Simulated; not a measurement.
The coordinates of a crystal:

```xyz
3
Lattice="4.2181 0.0000 0.0000 -2.1090 3.6529 0.0000 0.0000 0.0000 2.7874" Properties=species:S:1:pos:R:3 pbc="T T T"
Al    0.0000    2.4353    1.3937
Al    2.1090    1.2176    1.3937
Ru    0.0000    0.0000    0.0000
```

Give a crystallographic description of this input.

Answer. Its composition is Al2Ru. Symmetry: P6/mmm (No. 191), primitive hexagonal lattice. The prototype is AlB₂ type. Cell content 2 Al, 1 Ru; Z = 1.

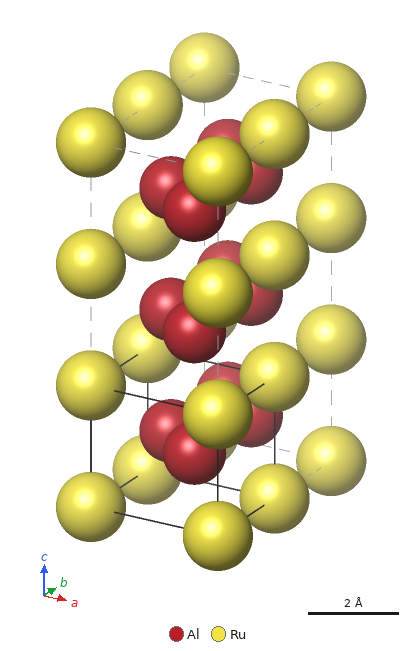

Drawn in the spheres-only manner and seen slightly off an axis. The conventional unit cell (solid box) is repeated to 1×2×3 cells.

The structure comes from a textbook structure type filled with these elements (whether it is the usual form wasn't checked). Atoms and cell were optimised with DFT PBE, scalar-relativistic, plane waves, PAW.

The PBE cell relaxation behind this (3 atoms in its input) needed 23 s on one thread of Arm Neoverse V2, with a peak memory of 0.39 GiB. The host was shared with other jobs. The program was a development build.
